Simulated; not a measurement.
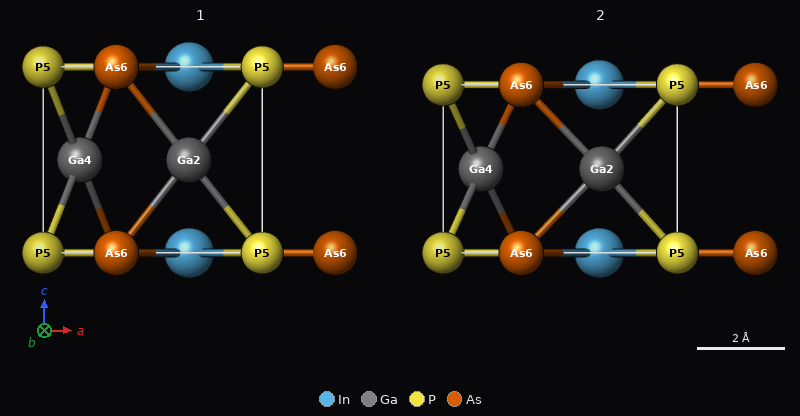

Two geometries of crystalline InGa₃AsP (a generated structure, set up in P-6m2) (coarse preliminary run), drawn at one scale. One is the start of a relaxation, the other its converged end. Style: ball-and-stick. Shown: the cell of the calculation, along the b axis.

Computed with an electronic-structure code, DFT PBE, scalar-relativistic, plane waves, PAW. (plane-wave cutoff 420 eV; k-point mesh 3 × 3 × 4; occupations gaussian; smearing width 0.1 eV; no spin polarisation; cell and atoms relaxed; force threshold 0.04 eV/Å; at most 70 steps)

Question: Which geometry has the lower energy?

Answer: Structure 2 is the relaxed one. The energy falls by 83.1 meV per atom in 3 accepted moves (5 points after the start). Largest force component: 0.47 eV/Å at the start, 0.00041 eV/Å at the end. The pressure goes from 0.30 to −0.05 GPa. The line search rejected the trial step at point 3 of the run, counted from 0. The SCF was repeated once at an unchanged geometry on a basis and grid sized afresh for the cell, which shifted the energy by 0.4 meV per atom at most. The largest moves relative to the cell, 0.066 Å, are those of Ga atoms. P and In and As stay in place. The drawn cell changes as follows: a = b 5.848 → 6.253 Å (+6.9 %), c 4.299 → 3.887 Å (−9.6 %); the volume changes by +3.4 %. Among the contacts that change: In–P 3.376 → 3.610 Å, As–In 3.376 → 3.610 Å, Ga–P 2.738 → 2.614 Å, As–Ga 2.728 → 2.692 Å. Bond angles that change, for instance: As–Ga–As 104.0° → 92.4°, Ga–As–Ga 104.0° → 92.4°, P–Ga–As 76.3° → 85.7°. The space group stays P-6m2 (No. 187).

Timing: the PBE cell relaxation behind this (6 atoms in its input) needed 76 s of wall time on one thread of Intel Xeon at 2.5 GHz (Skylake/Cascade Lake), with a peak memory of 0.43 GiB. Command: `dft run input.yaml --threads 1 --pin off --max-ram 2560MiB --backend cpu --events-out ev --progress --plain --runs-dir out`. The host was shared with other jobs. The program was a development build.
